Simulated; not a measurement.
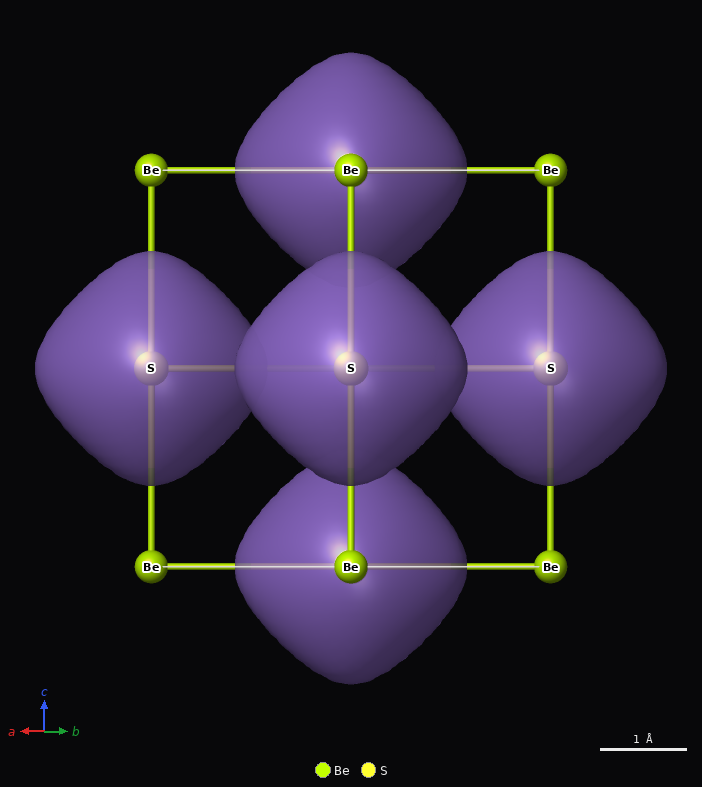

BeS. Isosurface of the valence electron density at 0.3 e/Å³ (purple), seen along [110]. Sticks mark near contacts.

Space group I4/mmm; started from the rocksalt prototype, which need not be the ambient phase; changed on purpose from its base cell (epitaxial xy strain +0.4%).

These are results of DFT, r2SCAN, plane waves, PAW, not measurements.

```
Be S
1.0
     2.32587   -2.32587    0.00000
     2.32587    2.32587    0.00000
     0.00000    0.00000    4.61870
Be S
2 2
Direct
  0.00000 0.00000 0.00000
  0.50000 0.50000 0.50000
  0.50000 0.50000 0.00000
  0.00000 0.00000 0.50000
```

Question: Which contacts does the surface bridge?

Answer: At this value the density breaks into separate islands; it holds about 65 % of the electrons treated as valence. It bridges none of the near contacts. It is pinched off along the shortest Be–S (2.31 Å) contacts. On the grid the lowest density along these lines, outside the cores, is 0.25 e/Å³ (Be–S, 2.31 Å).

The r2SCAN single point behind this (2 atoms in its input) took 0.64 s on 4 threads (processor not recorded). Command: `dft run input.yaml --threads 4 --pin off --max-ram 3686MiB --backend cpu --events-out ev --progress --plain --runs-dir out`. The program was a development build.
